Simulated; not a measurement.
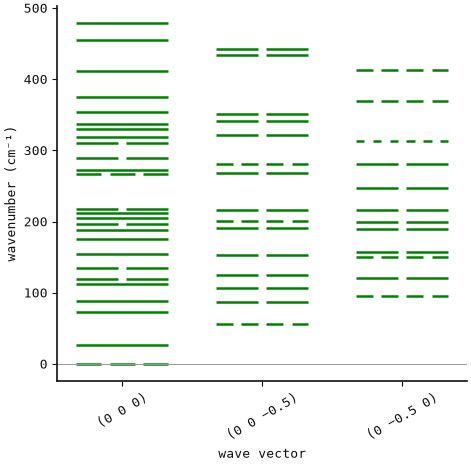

Calculation: harmonic phonon frequencies at the irreducible points of a q mesh with atoms at rest in the given cell, q in fractions of the reciprocal cell vectors, no long-range term at q = 0, imaginary frequencies are negative, the first points where there are many; plane waves with PAW datasets. Level: PBE, no spin polarisation.

- wave cutoff: 420 eV
- k mesh: 4×8×6
- occupations: fixed
- pressure: 0 GPa
- phonon method: linear response
- q mesh: 1×2×2

The given structure:
```
CELL_PARAMETERS angstrom
10.08284 0.00000 0.00000
0.00000 3.17234 0.00000
0.00000 0.00000 4.97527
ATOMIC_POSITIONS crystal
Zn 0.63586 0.25000 0.04781
Zn 0.86414 0.75000 0.54781
Zn 0.13586 0.25000 0.45219
Zn 0.36414 0.75000 0.95219
F 0.77130 0.25000 0.35281
F 0.72870 0.75000 0.85281
F 0.27130 0.25000 0.14719
F 0.22870 0.75000 0.64719
F 0.46910 0.25000 0.79310
F 0.03090 0.75000 0.29310
F 0.96910 0.25000 0.70690
F 0.53090 0.75000 0.20690
```

Phonon frequencies at several wave vectors (in fractions of the reciprocal vectors of the given cell) for ZnF₂, space group Pnma (No. 62) (cell built by us, not taken from a database). Imaginary frequencies are drawn as negative.

No frequency is imaginary, so the structure is stable to these displacements at the wave vectors computed. The highest mode among the wave vectors computed lies at 478.8 cm⁻¹, at (0 0 0) (at the zone centre itself the field of polar modes is left out).

Input file:
```
crystal:
  lattice:
    - [10.0828356808, 0.0, 0.0]
    - [0.0, 3.1723402841, 0.0]
    - [0.0, 0.0, 4.9752715239]
  atoms:
    - { symbol: Zn, position: [0.6358647777, 0.25, 0.0478144824] }
    - { symbol: Zn, position: [0.8641352223, 0.75, 0.5478144824] }
    - { symbol: Zn, position: [0.1358647777, 0.25, 0.4521855176] }
    - { symbol: Zn, position: [0.3641352223, 0.75, 0.9521855176] }
    - { symbol: F, position: [0.7712950442, 0.25, 0.3528063393] }
    - { symbol: F, position: [0.7287049558, 0.75, 0.8528063393] }
    - { symbol: F, position: [0.2712950442, 0.25, 0.1471936607] }
    - { symbol: F, position: [0.2287049558, 0.75, 0.6471936607] }
    - { symbol: F, position: [0.4691017179, 0.25, 0.7930993882] }
    - { symbol: F, position: [0.0308982821, 0.75, 0.2930993882] }
    - { symbol: F, position: [0.9691017179, 0.25, 0.7069006118] }
    - { symbol: F, position: [0.5308982821, 0.75, 0.2069006118] }
basis:
  ecutwfc: 420
kpoints:
  mp_grid: { grid: [4, 8, 6] }
hamiltonian:
  xc: pbe
scf:
  occupations: { method: fixed }
output:
  eigenvalues: true
phonons:
  method: dfpt
  dielectric: true
  rigid_motions: translations
  qmesh: [1, 2, 2]
  temperatures: { t_max: 1000, t_step: 100 }
  qpath:
    path:
      - [[0.0, 0.0, 0.0], [0.5, 0.0, 0.0], [0.5, 0.5, 0.0], [0.0, 0.5, 0.0], [0.0, 0.0, 0.0], [0.0, 0.0, 0.5], [0.5, 0.0, 0.5], [0.5, 0.5, 0.5], [0.0, 0.5, 0.5], [0.0, 0.0, 0.5]]
      - [[0.5, 0.0, 0.0], [0.5, 0.0, 0.5]]
      - [[0.0, 0.5, 0.0], [0.0, 0.5, 0.5]]
      - [[0.5, 0.5, 0.0], [0.5, 0.5, 0.5]]
    npoints: 8
```

Launched with:
```bash
dft run input.yaml --threads 4 --pin off --max-ram 8192MiB --backend cpu --events-out ev --progress --plain --runs-dir out
```

Run time: the PBE phonon run behind this took 6.5 min on 4 threads of AMD EPYC 9R45 (Zen 5), with a peak memory of 4 GiB. The host was shared, so the time is rough. The program was a development build.
